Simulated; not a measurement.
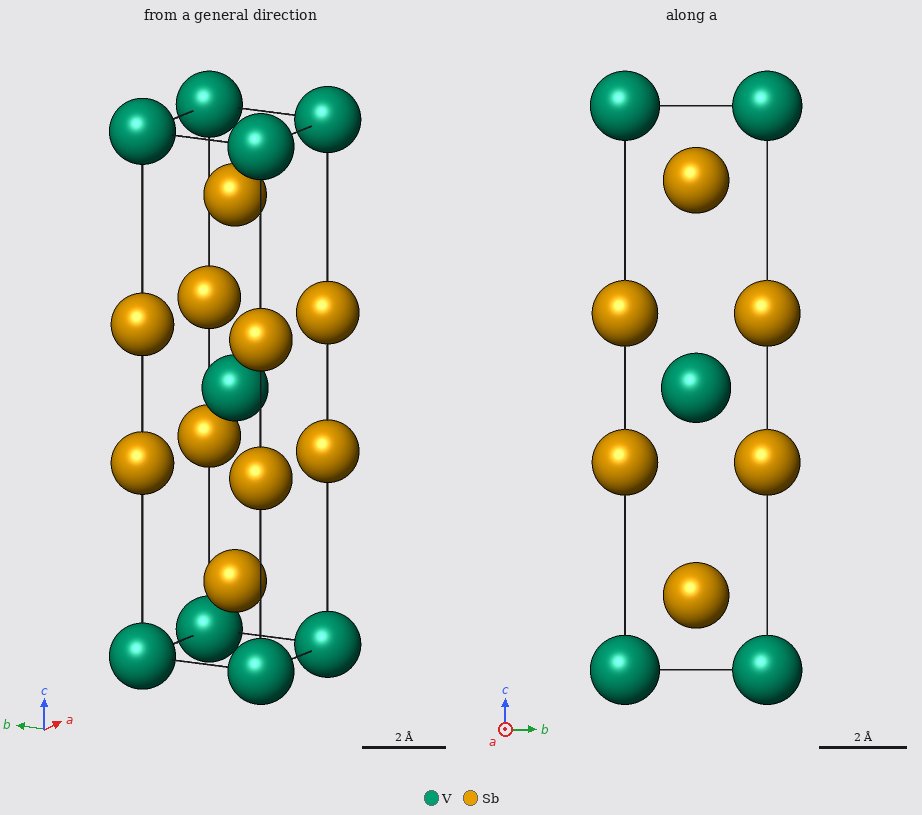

Crystal structure, spheres-only style, seen from a general direction and along the a axis. Atoms at the boundary of the conventional unit cell (the box) are drawn once for each face, edge or corner they touch.

The lattice constants are a = 3.278 Å, b = 3.278 Å, c = 12.996 Å, α = 90.00°, β = 90.00°, γ = 90.00°.

### Read off the composition.

VSb$_{2}$. The cell holds 2 V, 4 Sb, counting shared atoms by their share.

### What are the crystal system and the lattice centring?

Body-centred tetragonal.

### Name the space group.

I4/mmm (No. 139), with V on 2a and Sb on 4e.

The initial geometry was a textbook structure type filled with these elements (whether it is the usual form wasn't checked). It was relaxed with DFT PBE, scalar-relativistic, plane waves, PAW.

Cost: the PBE cell relaxation behind this (3 atoms in its input) took 22 min (wall time) on one thread of Arm Neoverse V1, with a peak memory of 1.8 GiB. The host was shared with other jobs. The program was a development build.
